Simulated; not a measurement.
# AlO$_{2}$: what the fields show

Input file:

```
crystal:
  lattice:
    - [2.7480923293, 0.0, 0.0]
    - [0.0, 2.7480923293, 0.0]
    - [0.0, 0.0, 3.6883893891]
  atoms:
    - { symbol: Al, position: [0.0, 0.0, 0.5] }
    - { symbol: O, position: [0.0, 0.0, 0.0], spin: 0.48 }
    - { symbol: O, position: [0.5, 0.5, 0.5], spin: 0.48 }
basis:
  ecutwfc: 420
kpoints:
  mp_grid: { grid: [16, 16, 12] }
hamiltonian:
  xc: pbe
scf:
  occupations: { method: gaussian, width: 0.1 }
output:
  forces: true
  stress: true
  eigenvalues: true
  populations: true
  write_density: true
  write_potential: true
  elf: true
  volumetric_format: npy
magnetization:
  spin_polarized: true
relax:
  adjacent_minimum: "off"
  f_tol: 0.01
  max_steps: 80
  cell: { stress_tol: 0.05 }
```

Command:

```sh
dft run input.yaml --threads 1 --pin off --max-ram 2560MiB --backend cpu --events-out ev --progress --plain --runs-dir out
```

Below, planes, directions and counts refer to the conventional cell (a = 2.74 Å, b = 2.74 Å, c = 3.70 Å, α = 90.00°, β = 90.00°, γ = 90.00°).

The fields are those of the run's last geometry, not of the input's.

Space group P4/mmm; a structure generated by program, which may or may not match a known phase; spin-polarised.

These are results of DFT PBE, scalar-relativistic, plane waves, PAW, not measurements.

The density is the valence pseudo-density of a PAW calculation; it isn't the true density close to the nuclei.

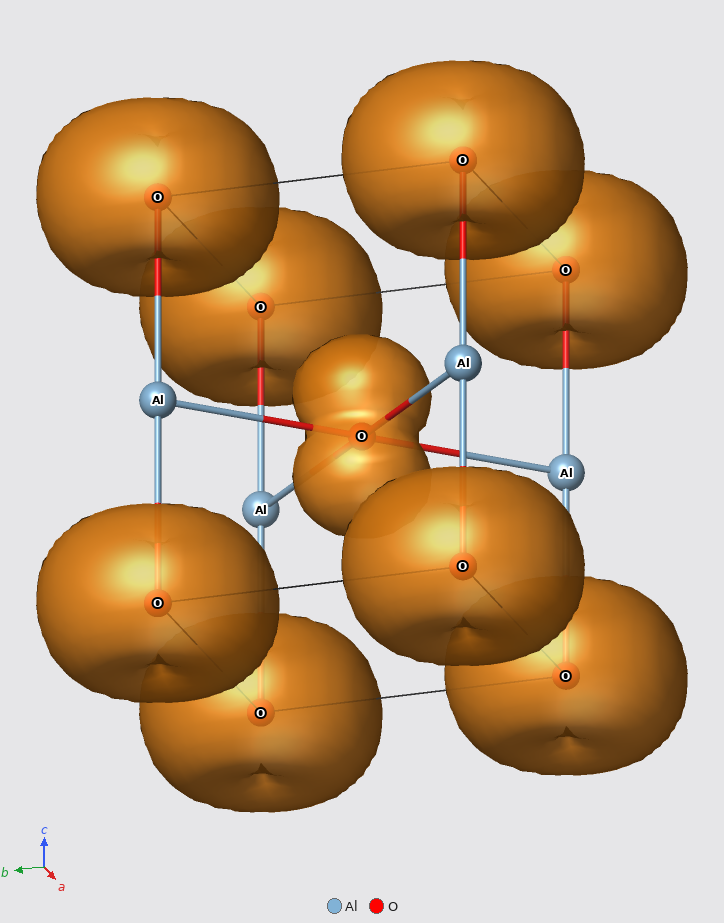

Figure 1. Isosurfaces of the spin density at +0.03 (orange) and −0.03 e/Å³ (purple), seen at an oblique angle. Sticks mark near contacts.

> Where is the spin, and how is it ordered?

The largest spin moments sit on O: +0.7 μB in one cell of 3 atoms: parallel main moments, as the calculation's own cell holds one site of this kind. The cell of the calculation (3 atoms) carries 1.0 μB of net spin moment. Only one sign reaches the isovalue.

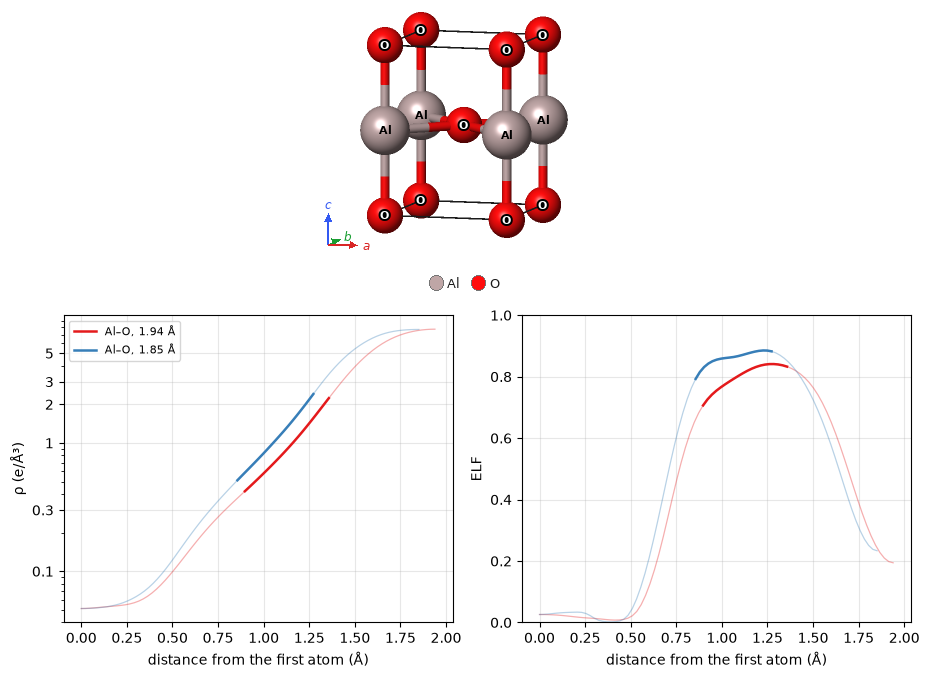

Figure 2. Valence electron density and ELF along straight lines between neighbouring atoms. Thin, pale parts lie inside the atomic spheres. The structure is drawn too.

> Compare the contacts.

Al–O (1.94 Å): ρ is about 0.53 e/Å³ halfway; the ELF peaks at about 0.85 in the valence shell of O, 0.7 Å from its nucleus, and is about 0.75 at the midpoint.
Al–O (1.85 Å): ρ is about 0.65 e/Å³ halfway; the ELF peaks at about 0.90 in the valence shell of O, 0.6 Å from its nucleus, and is about 0.85 at the midpoint.

> Metal or insulator at this level of theory?

It is metallic or semimetallic at this level of theory: no gap opens.

The PBE cell relaxation behind this (3 atoms in its input) needed 60 s of wall time on one thread of Intel Xeon Platinum 8375C (Ice Lake), with a peak memory of 0.52 GiB. The host was shared with other jobs. The program was a development build.
